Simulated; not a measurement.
System: HfS₂, space group P-3m1, 3 atoms in the cell, 1T (CdI2) bulk type.

Space group P-3m1 (No. 164). a = 3.630 Å, b = 3.630 Å, c = 5.878 Å, α = 90.00°, β = 90.00°, γ = 120.00°
```json
{"atom": "Hf", "site": "1a", "symmetry": "-3m.", "x": "0.0000", "y": "0.0000", "z": "0.0000"}
{"atom": "S", "site": "2d", "symmetry": "3m.", "x": "0.3333", "y": "0.6667", "z": "0.2446"}
```

Level of theory: DFT, r2SCAN, plane waves, PAW, no spin polarisation, 6×6×4 k mesh, 500 eV cutoff.

Predict the main features of the density of states.

There is a gap; over the k points computed it is 1.36 eV (indirect; the smallest direct gap is 2.24 eV). The upper group of valence states starts about 5.1 eV under the valence-band top (which lies at −0.7 eV on this axis), with a gap beneath it; it holds about 12 electrons a cell. Within the window shown, the tallest peak of the filled states lies 2.7 eV under the valence-band top, at about 4.9 states per eV and cell.

Spin-orbit coupling is left out, which matters for Hf.

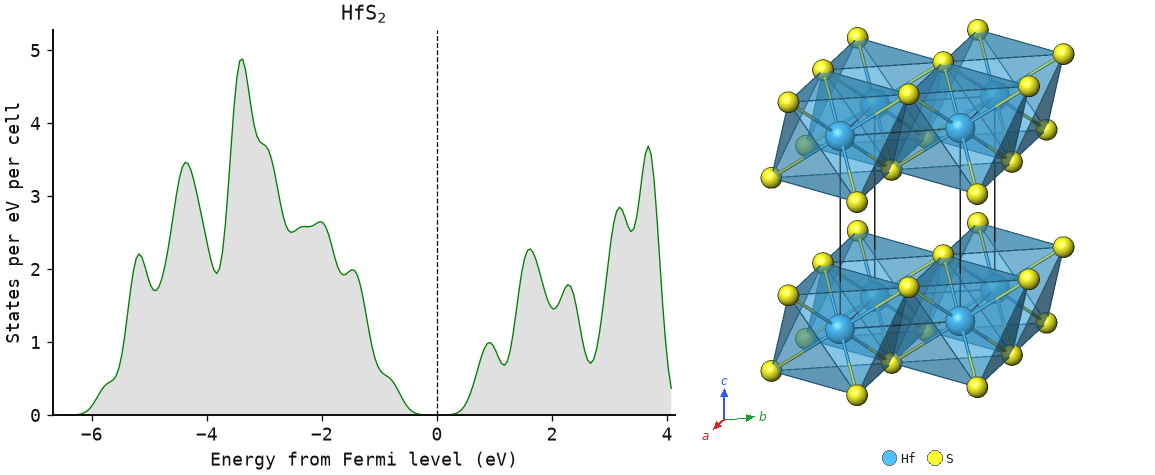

Density of states, beside the structure. Energies are counted from the Fermi level, put mid-gap where there is a gap. The curve is built from the levels of the k mesh with Gaussians 0.4 eV wide, which also blur the band edges.

The r2SCAN single point behind this (3 atoms in its input) took 2 s of wall time on 4 threads of Arm Neoverse V1. Launch command: `dft run input.yaml --threads 4 --pin off --max-ram 3686MiB --backend cpu --events-out ev --progress --plain --runs-dir out`. The host was shared, and the program was a development build.
